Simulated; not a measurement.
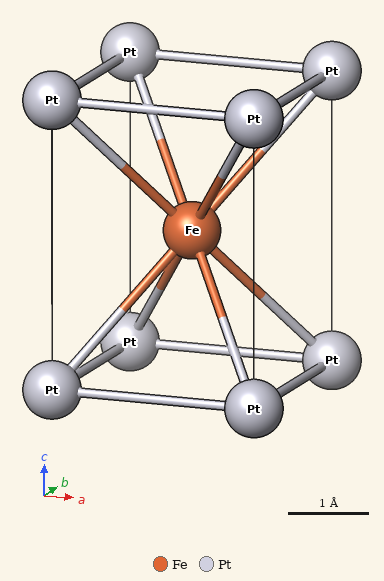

Lattice vibrations of a crystal of FePt (a generated structure), space group P4/mmm (No. 123), at the zone centre. Style: ball-and-stick. Shown: the cell of the calculation, slightly off an axis.

These are results of DFT PBE, scalar-relativistic, plane waves, PAW, not measurements. Settings: plane-wave cutoff 420 eV; k-point mesh 20 × 20 × 14; occupations gaussian; smearing width 0.2 eV; collinear spin.

The frequencies depend somewhat on the k-mesh and the smearing.

Question: Give the spectrum at this point.

Answer: The calculation's cell holds 2 atoms, so there are 3 optical modes, in 2 levels. The optical modes span E_u + A₂u. No level is unstable.

```csv
level,symmetry,frequency (cm⁻¹),activity
1,E_u,157,infrared-active
2,A₂u,226,infrared-active
```

In this calculation the crystal has no gap, so free carriers would screen its infrared response.

The modes drawn as arrows (one member of each degenerate set):

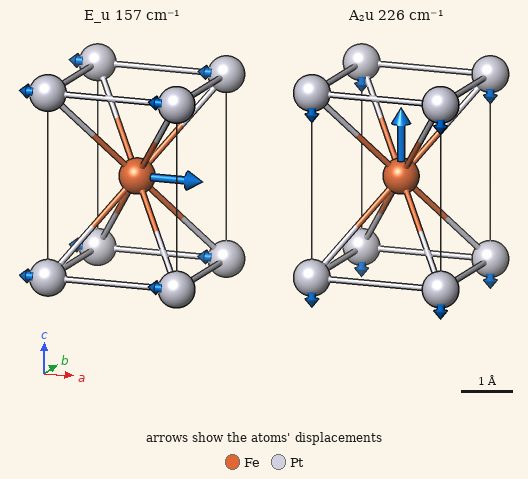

Time and hardware: the PBE phonon run behind this took 29 min of wall time on one thread of Intel Xeon at 2.5 GHz (Skylake/Cascade Lake), with a peak memory of 2 GiB. The host was shared, so the time is rough. The program was a development build.
